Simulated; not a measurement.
**PbI2: band-structure calculation**

System: PbI2 (P-3m1, 3 atoms in the cell).
Method: DFT, PBE, plane waves, PAW, no spin polarisation.

The structure was built on a prototype by a generator. The geometry comes from this level: r2scan-rvv10 (a point of a series of strains). Figures and captions count atoms from 1; the log counts them from 0 in places.

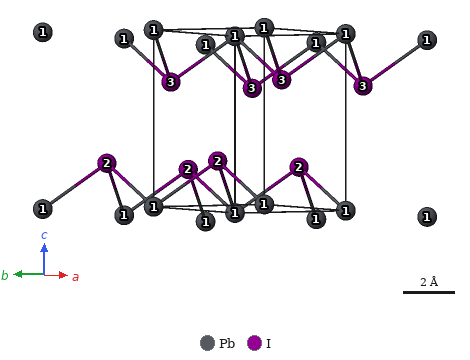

*The input geometry (ball-and-stick view of the cell of the calculation, repeated 2 × 2 × 1, seen at an oblique angle; atoms are numbered from 1 in the order of the input). An atom can appear more than once, as a periodic image.*

Near neighbours in the periodic cell (some may lie outside the picture): Pb has 6 I at 3.24 Å; I has 3 Pb at 3.24 Å.

### Input
```yaml
crystal:
  lattice:
    - [4.5640817504, 0.0, 0.0]
    - [-2.2820408752, 3.9526107408, 0.0]
    - [0.0, 0.0, 7.0475120173]
  atoms:
    - { symbol: Pb, position: [0.0, 0.0, 0.0] }
    - { symbol: I, position: [0.3333333333, 0.6666666667, 0.266706802] }
    - { symbol: I, position: [0.6666666667, 0.3333333333, 0.733293198] }
kpoints:
  mp_grid: { grid: [6, 6, 4] }
  band_path:
    path:
      - [0.0, 0.0, 0.0]
      - [0.5, 0.0, 0.0]
      - [0.3333333333, 0.3333333333, 0.0]
      - [0.0, 0.0, 0.5]
      - [0.5, 0.0, 0.5]
      - [0.3333333333, 0.3333333333, 0.5]
    npoints: 1
hamiltonian:
  xc: pbe
scf:
  occupations: { method: fermi_dirac, width: 0.02 }
  n_extra_bands: 4
output:
  forces: true
  stress: true
  eigenvalues: true
  write_density: true
  write_potential: true
  elf: true
  volumetric_format: npy
```

Run as:
```bash
dft run input.yaml --threads 4 --pin off --max-ram 4608MiB --backend cpu --events-out ev --progress --plain --runs-dir out
```

### Output
```
scf.n_extra_bands = 4 over 24 filled bands (N_el = 48.0): the run solves 28 bands
Engine: dft, aarch64-unknown-linux-gnu
Pseudopotentials: kind: paw
Pseudopotential: Pb, paw, valence charge 14, recommended cutoff 420 eV (normal), Pb.paw
Pseudopotential: I, paw, valence charge 17, recommended cutoff 420 eV (normal), I.paw
Functional definition: PBE
  parameter kappa = 0.804
  parameter beta = 0.06672455060314922
  exchange = pbe_x(kappa = kappa, mu = beta*pi^2/3)
  correlation = pbe_c(beta = beta)
Crystal: 3 atoms, lattice volume = 127.137 Å³
Basis set: ecut = 420 eV, 2489 PW (Γ), exchange–correlation on 64×64×96 points (8 copies of the dense FFT grid, shifted against one another)
Bands: 28, of which v1, the nominal top of the filled ones, is band 24 counted from 1 (23 counted from 0)
Symmetry: 12 space group operations
Space group: P-3m1 (ITA 164), of the structure as read, at distance tolerance 5.0e-5 Å
k-points: 24 of 144
Non-local potential: Pb, projectors of the file, l = 0: 2, l = 1: 2, l = 2: 2, l = 3: 2
Non-local potential: I, projectors of the file, l = 0: 2, l = 1: 2, l = 2: 2, l = 3: 2
PAW form: soft (Blöchl's): semilocal exchange-correlation on the pseudo side does not see the compensation charge
PAW one-centre angular grid: Pb, 590 points (default); XC on 64 Gauss nodes
PAW one-centre angular grid: I, 590 points (default); XC on 64 Gauss nodes
Initial density: superposition of atomic densities (neutral atoms: chi_scale 0, normalization atom), corrected by the library's trained network
Initial wavefunctions: pseudopotential atomic-orbital guess
Functional: x = pbe(κ = 0.804, μ = 0.2195149727645171), c = pbe(β = 0.06672455060314922)
SCF iter   1: F=—  HF=-26934.202584 eV  |F-HF|=—  |Δ(HF+E_count)|=         —  Δρ=6.25e-4  dr2=3.50e-4  ethr=1.77e-3  ⟨swp⟩=8.4  Hψ=3327  notcnv=0
preconditioner: auto → Resta (q_TF=auto, 2.319 Å⁻¹)  ε∞=2.9  [insulator: Δε(μ)=2.233 eV  Ē_g=12.792 eV  σ=0.020 eV  W_gap=1.00  n_scr=22 (ndim 8)  ℏωp=17.4 eV  f_vac=0.123  D(μ)=0.00/eV (n_scr^D=0)  ε∞_Penn≈2.9]
SCF iter   2: F=—  HF=-26934.200916 eV  |F-HF|=—  |Δ(HF+E_count)|=   1.67e-3  Δρ=4.27e-4  dr2=1.96e-4  ethr=7.29e-7  ⟨swp⟩=3.0  Hψ=1813  notcnv=0
SCF iter   3: F=—  HF=-26934.200952 eV  |F-HF|=—  |Δ(HF+E_count)|=   3.60e-5  Δρ=2.68e-4  dr2=5.78e-5  ethr=4.09e-7  ⟨swp⟩=2.3  Hψ=1249  notcnv=0
SCF iter   4: F=—  HF=-26934.201046 eV  |F-HF|=—  |Δ(HF+E_count)|=   9.45e-5  Δρ=5.07e-5  dr2=2.70e-6  ethr=1.20e-7  ⟨swp⟩=2.0  Hψ=1308  notcnv=0
SCF iter   5: F=—  HF=-26934.201052 eV  |F-HF|=—  |Δ(HF+E_count)|=   5.47e-6  Δρ=3.91e-5  dr2=1.67e-6  ethr=5.62e-9  ⟨swp⟩=2.0  Hψ=888  notcnv=0
SCF iter   6: F=-26934.201051 eV  HF=-26934.201051 eV  |F-HF|=5.96e-9  |Δ(HF+E_count)|=   5.14e-7  Δρ=4.24e-6  dr2=2.09e-8  ethr=2.08e-10  ⟨swp⟩=9.5  Hψ=5449  notcnv=0
SCF 1 converged in 6 iterations: F = -26934.201051 eV  dr2 = 2.09e-8
  greatest PAW one-centre occupation: 0.999 electrons in one spin orbital (limit 2), on the I atom at site 2 (counted from 0), in its partial waves of l = 2
```

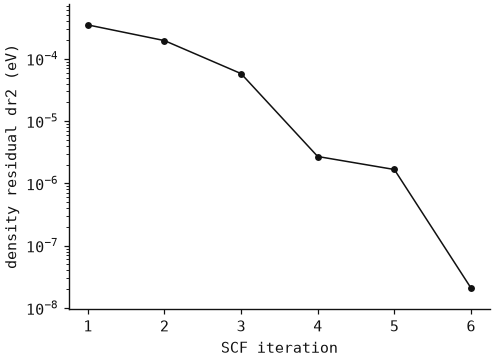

*Convergence of the self-consistent field: density residual dr2 against the SCF iteration.*

The residual falls at every step.

```
NSCF: frozen V_eff on 6 k-points
SCF converged after 6 iterations
Free energy (F): -26934.201051 eV
Harris-Foulkes:  -26934.201051 eV  (|F-HF|=5.96e-9)
Internal energy: -26934.201051 eV  (E = F + TS)
E sigma→0 (E₀):  -26934.201051 eV
Fermi energy:    6.117610 eV
--- Per-component energies (eV) ---
  E_band       = -877.838463
  E_kinetic    = 663.727330
  E_local      = -5515.576386  (includes V_loc(G=0)·N_el)
  E_nonlocal   = 167.981396
  E_hartree    = 2678.807489
  E_xc         = -476.996001
  E_vxc        = -389.395663  (∫ρ·V_xc dr)
  E_paw        = -20034.799452  (= ΣΔE_a)
  E_vpaw       = -1162.185635  (= ΣTr[D̂ρ^β])
  E_aug_tail   = 0.000035  (compensation charges beyond the density's cutoff)
  E_ewald      = -4417.345462
  E_smearing   = -0.000000  (= −TS)
  E_closure    = 0.000000  (closes the sum)
  Σ components = -26934.201051   (vs F -26934.201051, Δ=0.00e0)
--- Forces (eV/Å), atoms counted from 1 ---
  atom   1  Pb     0.00000000    -0.00000000     0.00000000
  atom   2  I      0.00000000    -0.00000000     0.04669079
  atom   3  I     -0.00000000     0.00000000    -0.04669079
  max |Σ_I F_I| component: 2.31e-18 eV/Å
--- Stress (GPa, compression-positive) ---
        1.276984       0.000000      -0.000000
       -0.000000       1.276984      -0.000000
       -0.000000      -0.000000       1.217224
  P = ⅓ Tr σ = 1.2571 GPa (12.571 kbar)
--- Band table (eV; the first three rows and the last of 24) ---
  k-point 0: bands = ["-38.8879", "-38.8878", "-38.8877", "-38.8877", "-38.8873", "-38.8873", "-38.8829", "-38.8829", "-38.8829", "-38.8829", "-11.1521", "-11.1521", "-11.1380", "-11.1316", "-11.1316", "-7.1543", "-6.4469", "-1.9236", "3.8523", "4.0201", "4.0201", "4.1006", "4.1006", "4.2564", "7.4938", "8.3427", "8.3427", "11.3804"]
  k-point 1: bands = ["-38.8879", "-38.8878", "-38.8877", "-38.8877", "-38.8874", "-38.8874", "-38.8829", "-38.8829", "-38.8828", "-38.8828", "-11.1521", "-11.1521", "-11.1380", "-11.1316", "-11.1316", "-7.0879", "-6.5427", "-1.8332", "3.3717", "3.9299", "3.9299", "4.2111", "4.2111", "4.7260", "7.3652", "8.2529", "8.2529", "11.4943"]
  k-point 2: bands = ["-38.8878", "-38.8878", "-38.8876", "-38.8876", "-38.8874", "-38.8874", "-38.8829", "-38.8829", "-38.8828", "-38.8828", "-11.1520", "-11.1520", "-11.1379", "-11.1316", "-11.1316", "-6.9874", "-6.6716", "-1.7405", "3.0921", "3.8847", "3.8847", "4.2770", "4.2770", "5.0017", "7.2323", "8.1668", "8.1668", "11.3838"]
  k-point 23: bands = ["-38.8878", "-38.8878", "-38.8877", "-38.8875", "-38.8875", "-38.8874", "-38.8828", "-38.8827", "-38.8827", "-38.8827", "-11.1687", "-11.1687", "-11.1293", "-11.1293", "-11.1252", "-6.3645", "-6.3645", "-2.4440", "2.0742", "2.0742", "2.3762", "4.2239", "4.2239", "4.8707", "8.2881", "8.2881", "9.0988", "12.0755"]
```

### File rho_z.tsv
```
# z_ang	rho[e/angstrom^3]
# format = dft-planar-average/11
# lattice	4.564081750	0.000000000	0.000000000
# lattice	-2.282040875	3.952610741	0.000000000
# lattice	0.000000000	0.000000000	7.047512017
# sites	3
# site	82	0.000000000	0.000000000	0.000000000
# site	53	0.000000000	2.635073827	1.879619392
# site	53	2.282040875	1.317536914	5.167892625
0.000000	6.430493e-1
0.146823	6.083314e-1
0.293646	5.199780e-1
0.440470	4.125357e-1
0.587293	3.160593e-1
0.734116	2.494034e-1
0.880939	2.182389e-1
1.027762	2.178512e-1
1.174585	2.442305e-1
1.321409	3.302766e-1
1.468232	5.046649e-1
1.615055	7.169463e-1
1.761878	8.748018e-1
1.908701	9.119219e-1
2.055524	8.129163e-1
2.202348	6.150724e-1
2.349171	3.985727e-1
2.495994	2.450866e-1
2.642817	1.683485e-1
2.789640	1.233908e-1
2.936463	8.820239e-2
3.083287	6.290750e-2
3.230110	4.612735e-2
3.376933	3.680801e-2
3.523756	3.373361e-2
3.670579	3.680801e-2
3.817402	4.612735e-2
3.964226	6.290750e-2
4.111049	8.820239e-2
4.257872	1.233908e-1
4.404695	1.683485e-1
4.551518	2.450866e-1
4.698341	3.985727e-1
4.845165	6.150724e-1
4.991988	8.129163e-1
5.138811	9.119219e-1
5.285634	8.748018e-1
5.432457	7.169463e-1
5.579280	5.046649e-1
5.726104	3.302766e-1
5.872927	2.442305e-1
6.019750	2.178512e-1
6.166573	2.182389e-1
6.313396	2.494034e-1
6.460219	3.160593e-1
6.607043	4.125357e-1
6.753866	5.199780e-1
6.900689	6.083314e-1
```

### File v_z.tsv
```
# z_ang	v_es[eV]	v_tot[eV]
# format = dft-planar-average/11
# xc	pbe
# density_cutoff_ev	1680
# datasets	Pb=:simpson_from_first_knot:soft	I=:simpson_from_first_knot:soft
# lattice	4.564081750	0.000000000	0.000000000
# lattice	-2.282040875	3.952610741	0.000000000
# lattice	0.000000000	0.000000000	7.047512017
# sites	3
# site	82	0.000000000	0.000000000	0.000000000
# site	53	0.000000000	2.635073827	1.879619392
# site	53	2.282040875	1.317536914	5.167892625
0.000000	2.928828e-1	-9.474540e0
0.146823	3.703855e-1	-9.348814e0
0.293646	6.424268e-1	-8.931974e0
0.440470	1.201596e0	-8.145594e0
0.587293	2.111004e0	-6.980302e0
0.734116	3.260795e0	-5.622217e0
0.880939	4.213906e0	-4.560142e0
1.027762	4.555924e0	-4.206432e0
1.174585	4.424834e0	-4.430544e0
1.321409	4.370249e0	-4.660700e0
1.468232	4.613107e0	-4.588872e0
1.615055	5.048095e0	-4.254219e0
1.761878	5.480758e0	-3.827362e0
1.908701	5.712921e0	-3.504690e0
2.055524	5.704154e0	-3.322569e0
2.202348	5.604757e0	-3.109477e0
2.349171	5.663512e0	-2.612191e0
2.495994	6.077495e0	-1.657613e0
2.642817	6.905519e0	-2.464785e-1
2.789640	7.999895e0	1.435688e0
2.936463	9.031192e0	3.034817e0
3.083287	9.731921e0	4.233915e0
3.230110	1.013134e1	5.031912e0
3.376933	1.034406e1	5.503103e0
3.523756	1.041050e1	5.658558e0
3.670579	1.034406e1	5.503103e0
3.817402	1.013134e1	5.031912e0
3.964226	9.731921e0	4.233915e0
4.111049	9.031192e0	3.034817e0
4.257872	7.999895e0	1.435688e0
4.404695	6.905519e0	-2.464785e-1
4.551518	6.077495e0	-1.657613e0
4.698341	5.663512e0	-2.612191e0
4.845165	5.604757e0	-3.109477e0
4.991988	5.704154e0	-3.322569e0
5.138811	5.712921e0	-3.504690e0
5.285634	5.480758e0	-3.827362e0
5.432457	5.048095e0	-4.254219e0
5.579280	4.613107e0	-4.588872e0
5.726104	4.370249e0	-4.660700e0
5.872927	4.424834e0	-4.430544e0
6.019750	4.555924e0	-4.206432e0
6.166573	4.213906e0	-4.560142e0
6.313396	3.260795e0	-5.622217e0
6.460219	2.111004e0	-6.980302e0
6.607043	1.201596e0	-8.145594e0
6.753866	6.424268e-1	-8.931974e0
6.900689	3.703855e-1	-9.348814e0
```

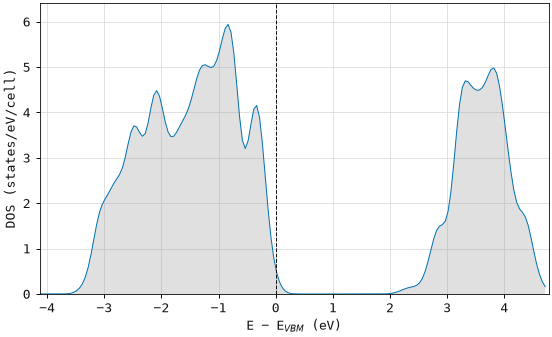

*Density of states (the curve is built from the levels of the k mesh with Gaussians 0.3 eV wide, which also blur the band edges), with energies from the valence-band top.*

There is a gap of 2.23 eV on the k-point mesh. Small ripples come from the finite k-point mesh.

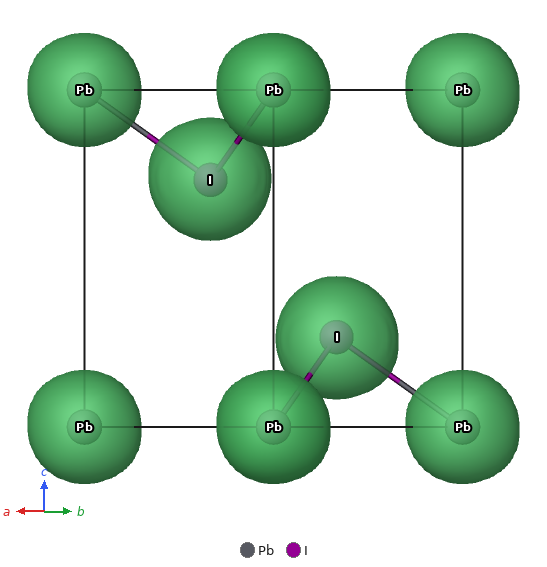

*Isosurface of the valence electron density at 0.3 e/Å³ (green), seen along [110]. Sticks mark near contacts. The outline is the cell set on symmetry axes.*

At this value the density breaks into separate islands; it holds about 85 % of the electrons treated as valence (semicore included). It is pinched off along the Pb–I (3.24 Å) contacts. On the grid the lowest density along these lines, outside the cores, is 0.19 e/Å³ (Pb–I, 3.24 Å). The plotted fields are those of the smooth pseudo-waves, so they aren't physical inside the PAW spheres.

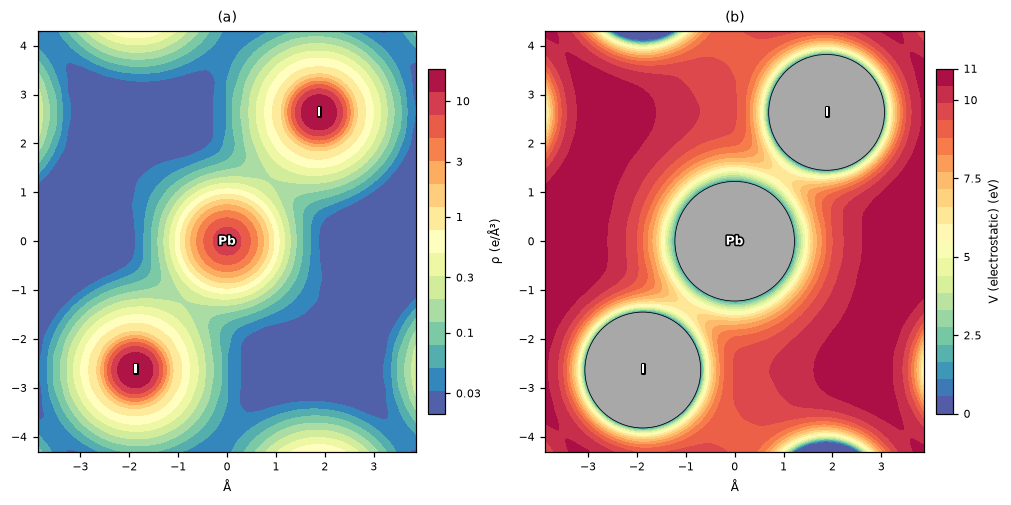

*(a) valence electron density; (b) electrostatic potential energy of an electron on the (110) plane of the conventional cell. Grey discs, where drawn, cover atomic cores.*

Atoms in the plane: Pb and I. Pb–I (3.24 Å): ρ at the midpoint is about 0.2 e/Å³. Away from the nuclei the density in this plane falls to 0.004 e/Å³ at its lowest. Outside the cores the potential energy rises away from the atoms and is highest about 3.0 Å from the nearest atoms; outside the discs it spans about 10 eV, and its zero is arbitrary.

### Summary

| quantity | value |
| --- | --- |
| outcome | converged |
| space group (tolerance 0.01 Å) | P-3m1 (164) |
| electrons treated | 48 |
| free energy | −26934.2011 eV |
| Fermi energy | 6.118 eV |
| gap on the k-point mesh | 2.23 eV |
| pressure | 1.26 GPa |
| largest force (length of the vector) | 0.047 eV/Å |
| hardware | 4 threads of Arm Neoverse V2, 24 GiB of memory available, shared host |
| wall time | 1.7 s (CPU time 6 s) |
| peak memory | 0.45 GiB |

Spin–orbit coupling is left out, which matters for Pb.
